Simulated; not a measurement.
```
Mg Cd Te
1.0
     4.66446    0.00000    0.00000
    -2.33223    4.03954    0.00000
     0.00000    0.00000   22.89067
Mg Cd Te
1 5 6
Cartesian
  0.0000 0.0000 3.7914
  2.3323 1.3465 0.0492
  2.3323 1.3465 7.5947
  2.3323 1.3465 15.2628
  0.0000 0.0000 11.4268
  0.0000 0.0000 19.0986
  2.3323 1.3465 2.9174
  2.3323 1.3465 10.4622
  2.3323 1.3465 18.1331
  0.0000 0.0000 6.6200
  0.0000 0.0000 14.2966
  0.0000 0.0000 21.9689
```

Space group P3m1; a structure generated by program, which may or may not match a known phase.

Method: DFT PBE, scalar-relativistic, plane waves, PAW.

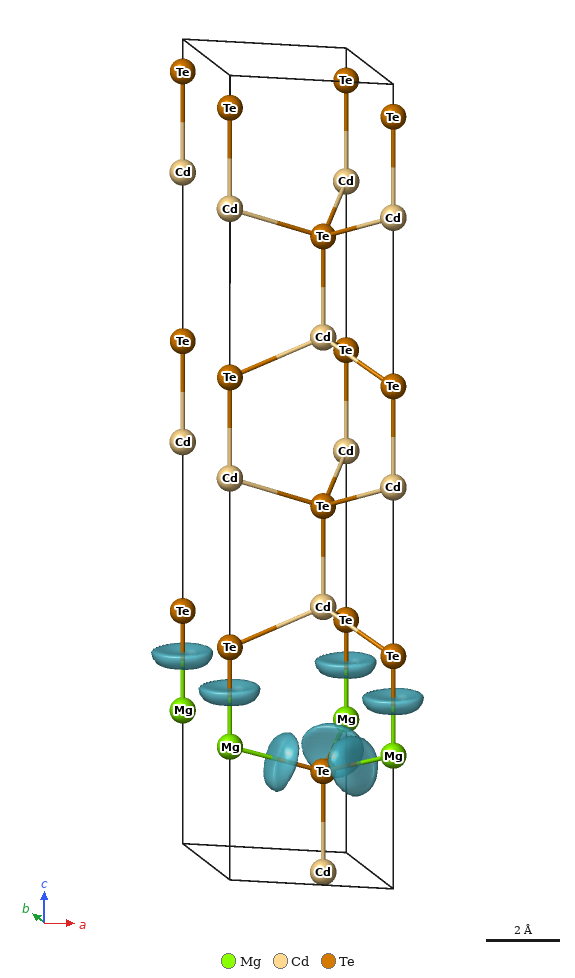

MgCd₅Te₆. Isosurface of the ELF at 0.75 (cyan), seen slightly off an axis. Core shells and regions of very low density are left out. Sticks mark near contacts.

Q: Identify the bonds, lone pairs and shells in this picture.

A: The ELF exceeds this value in four lobes of the valence shell of Te pointing towards Mg (polar bonds), counted in one cell of 12 atoms. Regions shared between cells count once. Along the contacts the grid gives the following. Mg–Te (2.83 Å): the ELF peaks at about 0.85 in the valence shell of Te, 1.4 Å from its nucleus, and is about 0.85 at the midpoint. Cd–Te (2.86 Å): the ELF is about 0.50 at the midpoint and 0.15 at its lowest between the atoms.

Q: Does the calculation give a band gap?

A: It is gapped, with a Kohn–Sham gap of 0.80 eV on the k-point mesh (the band edges may lie off the mesh, which would make the gap smaller).

The PBE single point behind this (12 atoms in its input) took 84 s of wall time on 4 threads of Intel Xeon 6975P-C (Granite Rapids), with a peak memory of 3.5 GiB. Command: `dft run input.yaml --threads 4 --pin off --max-ram 8192MiB --backend cpu --events-out ev --progress --plain --runs-dir out`. The host was shared, so the time is rough. The program was a development build.
